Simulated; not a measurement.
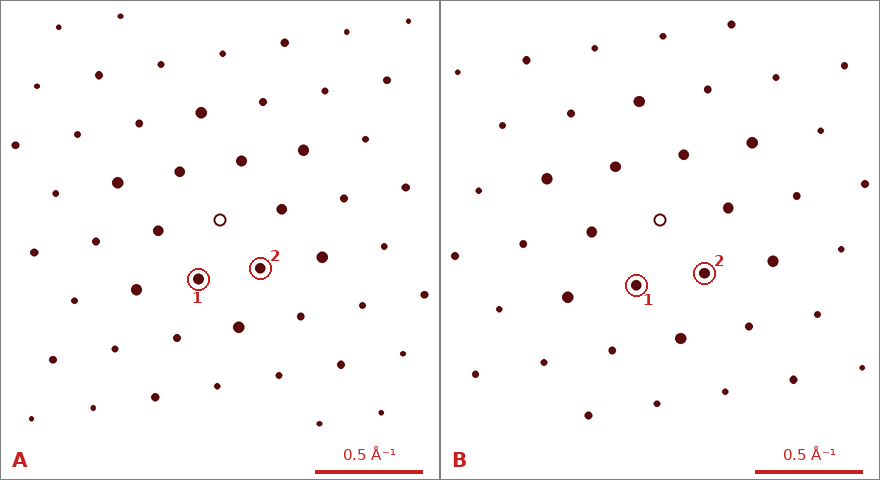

Kinematic electron diffraction patterns (300 kV, B = 0.5 Å², same scale) along [001] of the run's own cell, for the start and the end of one relaxation of EuF2 with DFT PBE, scalar-relativistic, plane waves, PAW. k mesh 12×12×6. The start is a generated model structure, and the relaxation ends in the nearest stationary point of its symmetry, not necessarily the ground state. Spot 1 is -1 0 0 and spot 2 is 0 -1 0 in both.

Start structure:

```
Eu F
1.0
     3.54050    0.00000    0.00000
    -1.77025    3.06616    0.00000
     0.00000    0.00000    5.71156
Eu F
1 2
Direct
  0.00000 0.00000 0.00000
  0.33333 0.66667 0.25200
  0.66667 0.33333 0.74800
```

> Which pattern belongs to the start structure, and which to the relaxed one?

B is the start: its cell gives d(1) = 3.066 Å, d(2) = 3.066 Å and an angle of 60.0°. A is the relaxed structure, with d(1) = 3.387 Å (+10.5 %), d(2) = 3.387 Å (+10.5 %) and 60.0°.

> What did the relaxation do to the structure and the energy?

The volume changed by +10.5 % to 22.84 Å³ an atom; with the mean shift removed, the atoms moved by up to 0.33 Å relative to the cell; the space group stayed P-3m1 (No. 164); the free energy fell by 240 meV an atom. Relaxed cell: a = 3.911 Å, b = 3.911 Å, c = 5.173 Å, α = 90.00°, β = 90.00°, γ = 120.00°.

Run time: the PBE cell relaxation behind this (3 atoms in its input) took 13 min of wall time on 2 threads (processor not recorded). Command: `dft run input.yaml --threads 2 --pin off --max-ram 2662MiB --backend cpu --events-out ev --progress --plain --runs-dir out`. The program was a development build.
